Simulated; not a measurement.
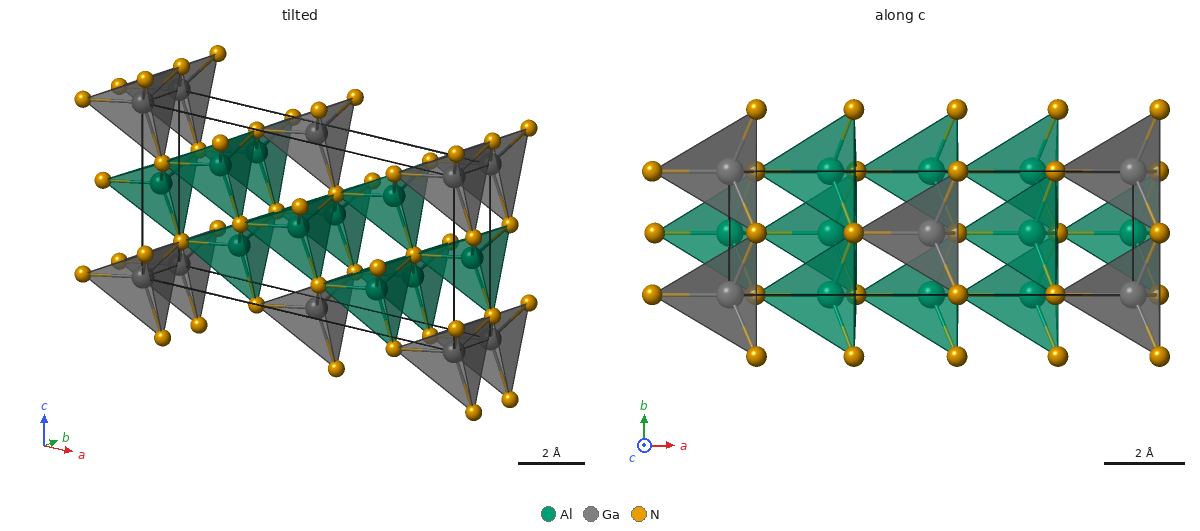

The crystal in a polyhedral representation, seen slightly off an axis and along the c axis. Thin lines show the conventional unit cell, with boundary atoms drawn in all their periodic places. Some atoms of the next cells are drawn as well.

Al$_{3}$GaN$_{4}$, space group Cm (No. 8), a = 10.324 Å, b = 3.114 Å, c = 5.388 Å, α = 90.00°, β = 100.07°, γ = 90.00°. The cell started as a structure type filled with these elements by a generator (whether the compound takes this form wasn't checked). Earlier steps of the study, as a rule a relaxation of our own, may have changed the cell and positions, so they can lie some per cent off the listed ones. A calculation with the program used it as input.

This one geometry was computed with an electronic-structure code (DFT, plane waves, PAW) at five levels of theory: r2SCAN, PBE with spin-orbit coupling, PBE, PBE0 and HSE06. It was relaxed beforehand with r2SCAN.

Which level gives the highest pressure at this volume, and what does that say about its equilibrium volume?

Answer. Highest: PBE with spin-orbit coupling (5.0 GPa) and PBE (5.0 GPa), which points to the largest equilibrium volume. Lowest, with the smallest volume: PBE0 (-0.6 GPa) and HSE06 (-0.5 GPa). Levels within 0.5 GPa of each other can't be told apart.

How does the band gap change with the level of theory?

Answer. PBE with spin-orbit coupling: a gap of 3.28 eV, indirect; PBE: a gap of 3.28 eV, indirect; r2SCAN: a gap of 3.83 eV, indirect; HSE06: a gap of 4.45 eV, indirect; PBE0: a gap of 5.18 eV, indirect.

Collect the results in a table.

Answer.
| level | cutoff (eV) | k-mesh of the run's cell | gap (eV) | pressure (GPa) |
| --- | --- | --- | --- | --- |
| r2SCAN | 500 | 8×8×6 | 3.83 | 0.0 |
| PBE with spin-orbit coupling | 420 | 8×8×6 | 3.28 | 5.0 |
| PBE | 420 | 8×8×6 | 3.28 | 5.0 |
| PBE0 | 420 | 6×6×4 | 5.18 | -0.6 |
| HSE06 | 420 | 6×6×4 | 4.45 | -0.5 |

Gaps are taken on the k-mesh or band path of each run.

Time and hardware: 5 timed runs behind this (inputs of 8 atoms) needed 11 s to 3.1 min of wall time each (median 57 s), on 4 threads of Arm Neoverse V1. For example: PBE band structure, 11 s; r2SCAN single point, 21 s; HSE06 single point, 3.1 min; PBE0 single point, 3.1 min. Launch command: `dft run input.yaml --threads 4 --pin off --max-ram 6451MiB --backend cpu --events-out ev --progress --plain --runs-dir out`. The times give a sense of scale, and aren't a controlled comparison. The hosts were shared, so the times are rough. The program was a development build.
